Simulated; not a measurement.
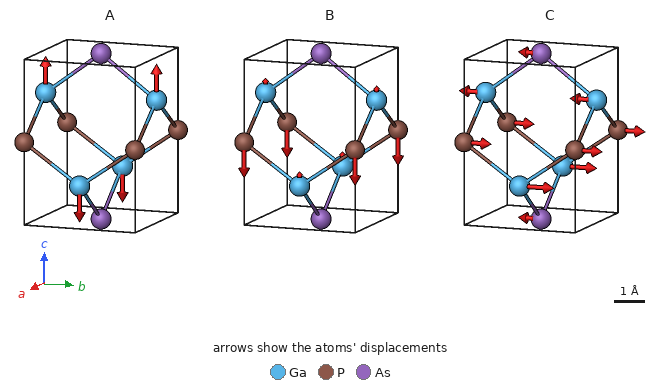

Three optical modes of crystalline Ga₂AsP (a generated structure) at the zone centre, in no order (one member of each degenerate set). The red arrows give the relative displacements of the atoms. Style: ball-and-stick. Shown: the cell of the calculation, slightly off an axis.

These are results of an electronic-structure code, DFT PBE, scalar-relativistic, plane waves, PAW, not measurements. (plane-wave cutoff 420 eV; k-point mesh 8 × 8 × 6; occupations fixed; no spin polarisation)

Frequencies are those without the non-analytic (LO–TO) term.

Order them from the lowest to the highest frequency (imaginary ones first).

Answer. C (87 cm⁻¹), A (232 cm⁻¹), B (332 cm⁻¹). C, E: All motion is along b; it mainly bends the Ga–P, As–Ga bonds; the kinetic energy is shared as Ga 71 %, As 17 %, P 12 %. A, A₁: The P and As atoms stay at rest; all motion is along c; atoms of one kind move against one another, with no net shift of their sublattice. B, B₂: The As atoms hardly move; the P sublattice moves against the Ga sublattice, along c; the kinetic energy is shared as P 81 %, Ga 19 %.

Run time: the PBE phonon run behind this took 24 min (wall time) on one thread of AMD EPYC 7R43 (Zen 3), with a peak memory of 2.1 GiB. Launch command: `dft run input.yaml --threads 1 --pin off --max-ram 2560MiB --backend cpu --events-out ev --progress --plain --runs-dir out`. The host was shared, so the time is rough. The program was a development build.
